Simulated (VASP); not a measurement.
Run report: TaN, geometry relaxation (part 3 of 3)

The same run, continued: TaN (Fm-3m, 8 atoms in the cell); Kohn-Sham DFT of a periodic cell, PBE, VASP PAW PBE potentials, recommended, no spin polarisation (VASP 6.6.1); cutoff 600 eV, 5×5×5 k-mesh, fermi-dirac of 0.1 eV. The structure was built on a prototype by a generator; it need not be a known phase.

Geometry of the input (Å; fractional positions):
```
4.3600  0.0000  0.0000
0.0000  4.3600  0.0000
0.0000  0.0000  4.3600
Ta 0.0000  0.0000  0.0000
Ta 0.0000  0.5000  0.5000
Ta 0.5000  0.0000  0.5000
Ta 0.5000  0.5000  0.0000
N  0.5000  0.5000  0.5000
N  0.0000  0.0000  0.5000
N  0.0000  0.5000  0.0000
N  0.5000  0.0000  0.0000
```

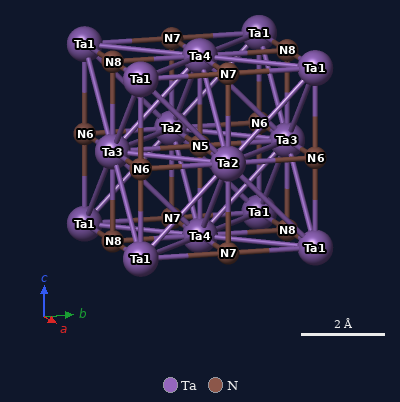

Fig. 1: The geometry at step 3 of the log (ball-and-stick view of the cell of the calculation, seen slightly off an axis; atoms are numbered from 1 in the order of the input).

Trajectory as extended XYZ, continued:
```
8
Lattice="4.4205 0.0000 0.0000 0.0000 4.4205 0.0000 -0.0000 0.0000 4.4205" Properties=species:S:1:pos:R:3:forces:R:3 step=2 energy=-87.47762
Ta    0.0000    0.0000    0.0000    0.0000   0.0000   0.0000
Ta    0.0000    2.2102    2.2102    0.0000   0.0000   0.0000
Ta    2.2102    0.0000    2.2102    0.0000   0.0000   0.0000
Ta    2.2102    2.2102    0.0000    0.0000   0.0000   0.0000
N     2.2102    2.2102    2.2102    0.0000   0.0000   0.0000
N     0.0000    0.0000    2.2102    0.0000   0.0000   0.0000
N     0.0000    2.2102    0.0000    0.0000   0.0000   0.0000
N     2.2102    0.0000    0.0000    0.0000   0.0000   0.0000
8
Lattice="4.4186 0.0000 0.0000 0.0000 4.4186 0.0000 -0.0000 0.0000 4.4186" Properties=species:S:1:pos:R:3:forces:R:3 step=3 energy=-87.47779
Ta    0.0000    0.0000    0.0000    0.0000   0.0000   0.0000
Ta    0.0000    2.2093    2.2093    0.0000   0.0000   0.0000
Ta    2.2093    0.0000    2.2093    0.0000   0.0000   0.0000
Ta    2.2093    2.2093    0.0000    0.0000   0.0000   0.0000
N     2.2093    2.2093    2.2093    0.0000   0.0000   0.0000
N     0.0000    0.0000    2.2093    0.0000   0.0000   0.0000
N     0.0000    2.2093    0.0000    0.0000   0.0000   0.0000
N     2.2093    0.0000    0.0000    0.0000   0.0000   0.0000
```

Key numbers:

| quantity | value |
| --- | --- |
| outcome | converged |
| space group (tolerance 0.01 Å) | Fm-3m (225) |
| electrons treated | 64 |
| free energy | −87.4778 eV |
| gap on the k-point mesh | none (metallic) |
| pressure | −0.02 GPa |
| final volume | 86.27 Å³ |
| largest force (length of the vector) at the end | under 0.001 eV/Å |
| final cell | a = 4.419 Å, b = 4.419 Å, c = 4.419 Å, α = 90.00°, β = 90.00°, γ = 90.00° |
| hardware | 1 thread of Intel Xeon (Sapphire Rapids), 256 GiB of memory available, shared host |
| wall time | 2 min |
| peak memory | 0.22 GiB |

Remarks:

Spin–orbit coupling is left out, which matters for Ta.
